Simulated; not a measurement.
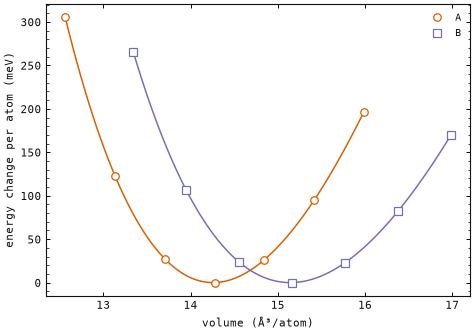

The figure compares two calculations of the energy against volume, each curve from its own zero. The first is for Ir, space group P6/mmm (No. 191).

The cell holds 3 atoms.

How it was computed, with an electronic-structure code: plane-wave DFT, scalar-relativistic PAW made under PBE with cores redone for the functional, no dispersion; the given relaxed cell is scaled uniformly, energy at zero smearing counts from the unscaled cell, pressure at the given Fermi-Dirac smearing is positive in compression. Level: RPBE, no spin polarisation.

```csv
setting,value
wave cutoff,420 eV
smearing width,0.1 eV
k mesh,11×11×15
```

In the second, the level changes from RPBE to LDA, each curve being scaled from that level's own relaxed cell. The second calculation uses k mesh 10×10×13.

Which of A and B is the second calculation, and what did the change do?

A. The equilibrium volume falls from 15.14 to 14.26 Å³/atom (−5.8 %) and the bulk modulus rises from 307 to 377 GPa (+23 %). As usual, the local density approximation binds more tightly than this gradient-corrected functional.

V0 and the bulk modulus come from third-order Birch–Murnaghan fits.

Time and hardware: 14 timed runs behind this (inputs of 3 atoms) needed 2.4 to 6.7 s of wall time each (median 4.2 s), on 2 threads (processor not recorded). The program was a development build.
